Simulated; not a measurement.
# Mending a single-point calculation on In3AsN2

System: In3AsN2 (P3m1, 6 atoms in the cell).
Method of run A: DFT, r2SCAN, plane waves, PAW, no spin polarisation.

The structure was built on a prototype by a generator; it need not be a known phase. Some settings of this run were made unusual or wrong on purpose. The geometry comes from this level: r2SCAN. Text and figures count atoms from 1; the logs count them from 0 in places.

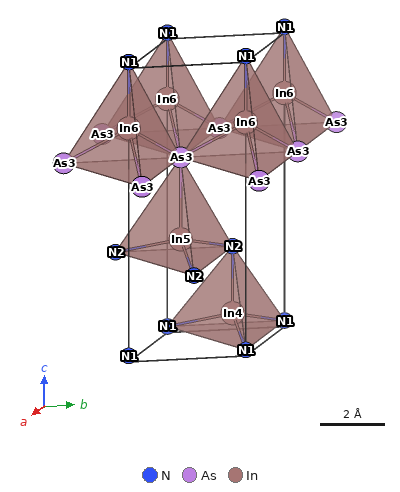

The structure (polyhedral view of the cell of the calculation, seen slightly off an axis; polyhedra are completed across the faces of the cell; atoms are numbered from 1 in the order of the input). An atom can appear more than once, as a periodic image.

### The input, run A
```yaml
crystal:
  lattice:
    - [3.7419544511, 0.0, 0.0]
    - [-1.8709772255, 3.2406276145, 0.0]
    - [0.0, 0.0, 9.54038995]
  atoms:
    - { symbol: "N", position: [0.0, 0.0, 0.0209013064] }
    - { symbol: "N", position: [0.3333333333, 0.6666666667, 0.3139428996] }
    - { symbol: As, position: [0.6666666667, 0.3333333333, 0.6564046981] }
    - { symbol: In, position: [0.3333333333, 0.6666666667, 0.0858453288] }
    - { symbol: In, position: [0.6666666667, 0.3333333333, 0.3776379579] }
    - { symbol: In, position: [0.0, 0.0, 0.7952678092] }
kpoints:
  mp_grid: { grid: [2, 4, 6] }
hamiltonian:
  xc: r2scan
scf:
  occupations: { method: fermi_dirac, width: 0.02 }
  n_extra_bands: 5
output:
  forces: true
  stress: true
  eigenvalues: true
```

Command:
```bash
dft run input.yaml --threads 4 --pin off --max-ram 4608MiB --backend cpu --events-out ev --progress --plain --runs-dir out
```

Hardware: 4 threads of Arm Neoverse N1, 60 GiB of memory available, shared host.

### Output, shortened to warnings, some set-up lines, iterations and results (run A)
```
Warning: crystal.symmetry: narrowed to the stabiliser of the k-point mesh — unitary ops 6 → 2; excluded 4 operations that carry a point of the 2×4×6 mesh (shift [0, 0, 0]) off the mesh (the run samples exactly the mesh kpoints.mp_grid names, as under crystal.symmetry.detect: false, and its converged state has the mesh's symmetry, not the crystal's; ε∞, the Born charges and the force constants of …
Basis set: ecut = 500 eV, 2891 PW (Γ), exchange–correlation on 120×120×288 points (64 copies of the dense FFT grid, shifted against one another)
Symmetry: 2 space group operations
k-points: 22 of 48 (time reversal used)
Initial density: superposition of atomic densities (neutral atoms: chi_scale 0, normalization atom), corrected by the library's trained network
[...]
SCF iter   1: F=—  HF=-22468.768309 eV  |F-HF|=—  |Δ(HF+E_count)|=         —  Δρ=1.04e-2  dr2=9.74e-2  dr2_τ=1.26e-1  ethr=1.77e-3  ⟨swp⟩=7.2  Hψ=3667  notcnv=0
SCF iter   2: F=—  HF=-22468.834370 eV  |F-HF|=—  |Δ(HF+E_count)|=   6.61e-2  Δρ=5.39e-3  dr2=3.40e-2  dr2_τ=1.77e-3  ethr=1.52e-4  ⟨swp⟩=3.0  Hψ=1878  notcnv=0  defer=14
SCF iter   3: F=—  HF=-22468.824229 eV  |F-HF|=—  |Δ(HF+E_count)|=   1.01e-2  Δρ=1.92e-3  dr2=7.72e-3  dr2_τ=1.44e-4  ethr=5.32e-5  ⟨swp⟩=3.0  Hψ=1686  notcnv=0  defer=14
SCF iter   4: F=—  HF=-22468.823264 eV  |F-HF|=—  |Δ(HF+E_count)|=   9.64e-4  Δρ=1.28e-3  dr2=3.41e-3  dr2_τ=3.91e-5  ethr=1.21e-5  ⟨swp⟩=2.5  Hψ=1417  notcnv=0  defer=14
SCF iter   5: F=—  HF=-22468.823330 eV  |F-HF|=—  |Δ(HF+E_count)|=   6.59e-5  Δρ=1.04e-3  dr2=1.95e-3  dr2_τ=3.05e-5  ethr=5.33e-6  ⟨swp⟩=3.0  Hψ=1477  notcnv=0  defer=14
SCF iter   6: F=—  HF=-22468.823046 eV  |F-HF|=—  |Δ(HF+E_count)|=   2.84e-4  Δρ=3.99e-4  dr2=3.27e-4  dr2_τ=6.48e-6  ethr=3.05e-6  ⟨swp⟩=3.0  Hψ=1425  notcnv=0  defer=14
SCF iter   7: F=—  HF=-22468.823017 eV  |F-HF|=—  |Δ(HF+E_count)|=   2.93e-5  Δρ=1.87e-4  dr2=4.96e-5  dr2_τ=2.49e-6  ethr=5.11e-7  ⟨swp⟩=2.9  Hψ=1486  notcnv=0  defer=14
SCF iter   8: F=—  HF=-22468.823038 eV  |F-HF|=—  |Δ(HF+E_count)|=   2.13e-5  Δρ=8.09e-5  dr2=1.28e-5  dr2_τ=9.46e-7  ethr=7.75e-8  ⟨swp⟩=2.2  Hψ=1358  notcnv=0  defer=14
SCF iter   9: F=—  HF=-22468.823039 eV  |F-HF|=—  |Δ(HF+E_count)|=   8.65e-7  Δρ=2.37e-5  dr2=9.79e-7  dr2_τ=5.70e-8  ethr=2.00e-8  ⟨swp⟩=2.0  Hψ=1025  notcnv=0  defer=14
SCF iter  10: F=—  HF=-22468.823039 eV  |F-HF|=—  |Δ(HF+E_count)|=   5.93e-8  Δρ=8.88e-6  dr2=1.05e-7  dr2_τ=3.76e-9  ethr=1.53e-9  ⟨swp⟩=2.0  Hψ=1509  notcnv=0  defer=14
SCF iter  11: F=-22468.823039 eV  HF=-22468.823039 eV  |F-HF|=3.60e-9  |Δ(HF+E_count)|=   7.75e-8  Δρ=3.41e-6  dr2=1.63e-8  dr2_τ=5.14e-10  ethr=1.56e-10  ⟨swp⟩=8.2  Hψ=2954  …
SCF 1 converged in 11 iterations: F = -22468.823039 eV  dr2 = 1.63e-8
SCF converged after 11 iterations
Free energy (F): -22468.823039 eV
Harris-Foulkes:  -22468.823039 eV  (|F-HF|=3.60e-9)
Internal energy: -22468.816209 eV  (E = F + TS)
E sigma→0 (E₀):  -22468.819624 eV
Entropy (-TS):   -0.006831 eV (-1.138 meV/atom)
Fermi energy:    10.161090 eV
--- Per-component energies (eV) ---
  E_band       = -344.675815
  E_kinetic    = 1092.117513
  E_local      = -5765.436365  (includes V_loc(G=0)·N_el)
  E_nonlocal   = 527.796756
  E_hartree    = 2550.349465
  E_xc         = -793.399259
  E_vxc        = -569.354198  (∫ρ·V_xc dr)
  E_paw        = -14664.480622  (= ΣΔE_a)
  E_vpaw       = -766.367577  (= ΣTr[D̂ρ^β])
  E_aug_tail   = 0.000050  (compensation charges beyond the density's cutoff)
  E_vtau       = 35.865752  (kinetic-family band-sum trace: ∫τ·v_τ [+ j·A + Jᵃ·Aᵃ] dr)
  E_ewald      = -5417.143847
  E_core_change = 1.380101  (= ΣΔE_core)
  E_smearing   = -0.006831  (= −TS)
  E_closure    = 0.000000  (closes the sum)
  Σ components = -22468.823039   (vs F -22468.823039, Δ=0.00e0)
--- Forces (eV/Å), atoms counted from 1 ---
  atom   1  N      0.00000000     0.11360990    -0.15146647
  atom   2  N      0.00000000     0.12529154    -0.01070295
  atom   3  As     0.00000000     0.08198051    -0.16250426
  atom   4  In    -0.00000000    -0.11894605     0.10125414
  atom   5  In    -0.00000000    -0.10897722    -0.18663592
  atom   6  In    -0.00000000    -0.09292218     0.40997566
  max |Σ_I F_I| component: 7.98e-5 eV/Å
--- Stress (GPa, compression-positive) ---
        4.050506      -0.000000       0.000000
       -0.000000      -0.946572       0.186480
        0.000000       0.186480      -0.224566
  P = ⅓ Tr σ = 0.9598 GPa (9.598 kbar)
```

**Diagnose this run and give a change of the input that cures it.**

Some settings of this run were drawn to be unusual or wrong. It converged; results that depend on the unusual settings are not reference values. The program warns: the k-point mesh lowers the symmetry that the run can use.

A run of the same system that converges differs from this input as follows (lines with − go, lines with + come):
```diff
-  mp_grid: { grid: [2, 4, 6] }
+  mp_grid: { grid: [6, 6, 2] }
```

### Output, shortened to warnings, some set-up lines, iterations and results (run B)
```
Basis set: ecut = 500 eV, 2891 PW (Γ), exchange–correlation on 120×120×288 points (64 copies of the dense FFT grid, shifted against one another)
Symmetry: 6 space group operations
k-points: 14 of 72 (time reversal used)
Initial density: superposition of atomic densities (neutral atoms: chi_scale 0, normalization atom), corrected by the library's trained network
[...]
SCF iter   1: F=—  HF=-22469.477659 eV  |F-HF|=—  |Δ(HF+E_count)|=         —  Δρ=8.55e-3  dr2=1.02e-1  dr2_τ=9.94e-2  ethr=1.77e-3  ⟨swp⟩=7.2  Hψ=2351  notcnv=0
SCF iter   2: F=—  HF=-22469.531690 eV  |F-HF|=—  |Δ(HF+E_count)|=   5.40e-2  Δρ=4.45e-3  dr2=3.13e-2  dr2_τ=9.12e-4  ethr=1.60e-4  ⟨swp⟩=3.0  Hψ=1197  notcnv=0  defer=11
SCF iter   3: F=—  HF=-22469.520505 eV  |F-HF|=—  |Δ(HF+E_count)|=   1.12e-2  Δρ=1.98e-3  dr2=7.82e-3  dr2_τ=1.96e-4  ethr=4.89e-5  ⟨swp⟩=3.0  Hψ=1072  notcnv=0  defer=11
SCF iter   4: F=—  HF=-22469.519191 eV  |F-HF|=—  |Δ(HF+E_count)|=   1.31e-3  Δρ=1.05e-3  dr2=2.94e-3  dr2_τ=1.05e-4  ethr=1.22e-5  ⟨swp⟩=2.8  Hψ=965  notcnv=0  defer=11
SCF iter   5: F=—  HF=-22469.518753 eV  |F-HF|=—  |Δ(HF+E_count)|=   4.38e-4  Δρ=6.49e-4  dr2=1.02e-3  dr2_τ=3.30e-5  ethr=4.60e-6  ⟨swp⟩=2.0  Hψ=721  notcnv=0  defer=11
SCF iter   6: F=—  HF=-22469.518590 eV  |F-HF|=—  |Δ(HF+E_count)|=   1.63e-4  Δρ=2.76e-4  dr2=1.49e-4  dr2_τ=5.90e-6  ethr=1.59e-6  ⟨swp⟩=2.0  Hψ=623  notcnv=0  defer=11
SCF iter   7: F=—  HF=-22469.518585 eV  |F-HF|=—  |Δ(HF+E_count)|=   4.99e-6  Δρ=1.16e-4  dr2=2.31e-5  dr2_τ=2.30e-6  ethr=2.32e-7  ⟨swp⟩=2.8  Hψ=834  notcnv=0  defer=11
SCF iter   8: F=—  HF=-22469.518588 eV  |F-HF|=—  |Δ(HF+E_count)|=   2.81e-6  Δρ=4.92e-5  dr2=6.26e-6  dr2_τ=9.29e-8  ethr=3.61e-8  ⟨swp⟩=2.1  Hψ=676  notcnv=0  defer=11
SCF iter   9: F=—  HF=-22469.518589 eV  |F-HF|=—  |Δ(HF+E_count)|=   1.04e-6  Δρ=2.77e-5  dr2=2.51e-6  dr2_τ=3.93e-8  ethr=9.79e-9  ⟨swp⟩=3.0  Hψ=976  notcnv=0  defer=11
SCF iter  10: F=-22469.518589 eV  HF=-22469.518589 eV  |F-HF|=1.36e-8  |Δ(HF+E_count)|=   4.12e-7  Δρ=6.56e-6  dr2=5.52e-8  dr2_τ=3.79e-9  ethr=1.56e-10  ⟨swp⟩=8.1  Hψ=2498  …
SCF 1 converged in 10 iterations: F = -22469.518589 eV  dr2 = 5.52e-8
SCF converged after 10 iterations
Free energy (F): -22469.518589 eV
Harris-Foulkes:  -22469.518589 eV  (|F-HF|=1.36e-8)
Internal energy: -22469.514348 eV  (E = F + TS)
E sigma→0 (E₀):  -22469.516468 eV
Entropy (-TS):   -0.004241 eV (-0.707 meV/atom)
Fermi energy:    9.773896 eV
--- Per-component energies (eV) ---
  E_band       = -347.049778
  E_kinetic    = 1090.394867
  E_local      = -5762.869654  (includes V_loc(G=0)·N_el)
  E_nonlocal   = 527.660810
  E_hartree    = 2548.353364
  E_xc         = -793.268039
  E_vxc        = -569.192501  (∫ρ·V_xc dr)
  E_paw        = -14664.021998  (= ΣΔE_a)
  E_vpaw       = -765.634667  (= ΣTr[D̂ρ^β])
  E_aug_tail   = 0.000050  (compensation charges beyond the density's cutoff)
  E_vtau       = 35.887064  (kinetic-family band-sum trace: ∫τ·v_τ [+ j·A + Jᵃ·Aᵃ] dr)
  E_ewald      = -5417.143847
  E_core_change = 1.380101  (= ΣΔE_core)
  E_smearing   = -0.004241  (= −TS)
  E_closure    = -0.000000  (closes the sum)
  Σ components = -22469.518589   (vs F -22469.518589, Δ=0.00e0)
--- Forces (eV/Å), atoms counted from 1 ---
  atom   1  N     -0.00000000    -0.00000000    -0.01814484
  atom   2  N     -0.00000000    -0.00000000     0.02108606
  atom   3  As     0.00000000    -0.00000000    -0.02061589
  atom   4  In     0.00000000     0.00000000     0.00625227
  atom   5  In     0.00000000     0.00000000    -0.07405448
  atom   6  In    -0.00000000    -0.00000000     0.08535114
  max |Σ_I F_I| component: 1.26e-4 eV/Å
--- Stress (GPa, compression-positive) ---
       -0.136165       0.000000       0.000000
        0.000000      -0.136165       0.000000
        0.000000       0.000000       0.336542
  P = ⅓ Tr σ = 0.0214 GPa (0.214 kbar)
```

### The two runs side by side

| quantity | run A | run B |
| --- | --- | --- |
| outcome | converged | converged |
| free energy per atom (eV) | −3744.8038 | −3744.9198 |
| energy per atom, smearing taken to zero (eV) | −3744.8033 | −3744.9194 |
| gap on the mesh (eV) | 0.00 | 0.00 |
| pressure (GPa) | 0.96 | 0.02 |
| largest force (eV/Å) | 0.420 | 0.085 |
| SCF iterations | 11 | 10 |
| irreducible k-points | 22 | 14 |
| plane waves at Γ | 2891 | 2891 |
| wall time (shared host) | 13 s | 8.6 s |

The free energy of run B is 115.9 meV per atom lower, which measures how much it depends on this numerical setting. The pressure goes from 0.96 to 0.02 GPa. The largest force goes from 0.420 to 0.085 eV/Å. The SCF takes 10 iterations against 11. The irreducible k-points go from 22 to 14. On the same kind of shared host run B took about 0.64 times as long.
